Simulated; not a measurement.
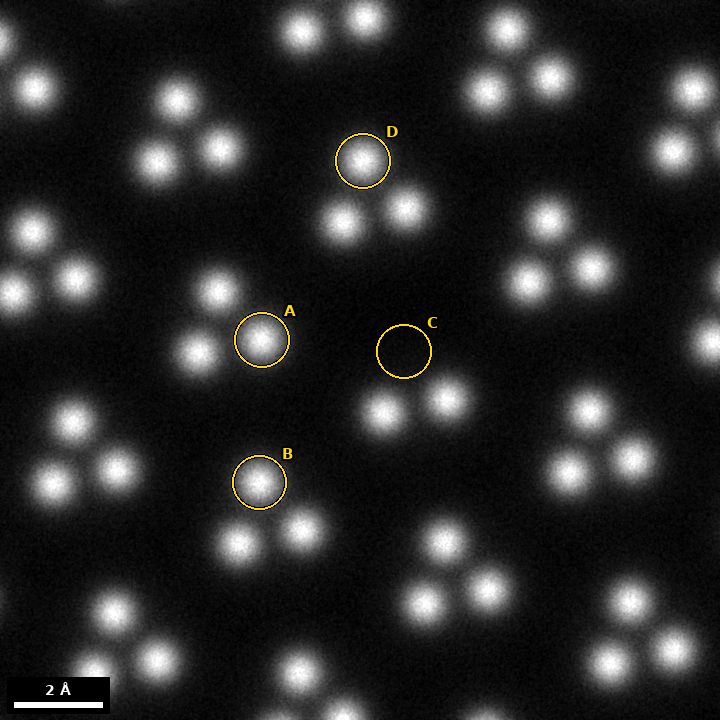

Z-contrast image of S (P3_121, No. 152) along [001]. The image is simulated as a sum over atoms of Z^1.6, blurred by a 0.69 Å probe (no channelling). The probe carries 25 % of its weight in a tail 2.5 times as wide. The display is stretched by a gamma of 0.8; percentages refer to the linear signal. Shot noise was added.

The sample is 1 repeat (4.4 Å) thick. One point defect was put into the perfect crystal, without relaxing the atoms around it. Brightness is counted from the darkest point of the image. Host structure: coordinates from a relaxation with DFT PBEsol, scalar-relativistic, plane waves, PAW; the starting structure was generated, so it need not be a known form of this composition.

Q: Which ringed column holds the defect, and does it scatter more or less than its equals?

C; it scatters less. The column holds 1 atom (S) through the sample, and one S atom is missing, so its peak vanishes.

Time and hardware: a run of the PBEsol cell relaxation behind this (3 atoms in its input) took 31 s (wall time) on one thread (processor not recorded). The program was a development build.
